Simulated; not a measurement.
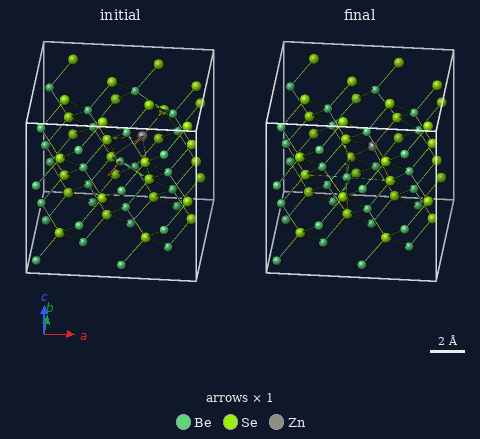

The structure of a defect cell of composition Be₃₂Se₃₂Zn (cell charge +2) before (left) and after (right) a relaxation, at one scale. The orange arrows give the displacements, at their true length.

Style: ball-and-stick. Shown: the cell of the calculation (origin shifted), from a free direction.

Theory: DFT, PBEsol, PAW, plane waves. (plane-wave cutoff 420 eV; k-point mesh 1 × 1 × 1; mesh shifted by (0.25, 0.25, 0.25); no spin polarisation; atoms relaxed in a fixed cell; force threshold 0.03 eV/Å; at most 80 steps)

Summarise the run.

The largest move is that of a Be atom, 1.27 Å along [−1 −1 −1]. By element the largest moves are Be 1.27 Å, Zn 0.86 Å, Se 0.63 Å. The cell doesn't change. Among the contacts that change: Be–Se 3.483 → 2.499 Å, Be–Se 3.436 → 2.510 Å, Be–Se 2.065 → 2.645 Å, Se–Se 2.868 → 3.446 Å. New near contacts form: Be–Se (3.42 → 2.51 Å), Be–Se (3.44 → 2.51 Å), Be–Se (3.48 → 2.50 Å). Bond angles that change, for instance: Se–Be–Se 120.2° → 92.2°, Be–Se–Be 84.5° → 57.2°, Se–Be–Se 118.6° → 92.2°. After 10 geometry steps the energy has fallen by 2.910 eV per cell of the calculation. The largest force component goes from 1.7 to 0.0078 eV/Å. The run took 13 s on 1 × NVIDIA GB300 Max-Q with 8 threads of Arm Neoverse-V2, peak memory 1.9 GiB.

Limits of the set-up: the cell is charged, on a uniform background, and energies carry no finite-size correction.
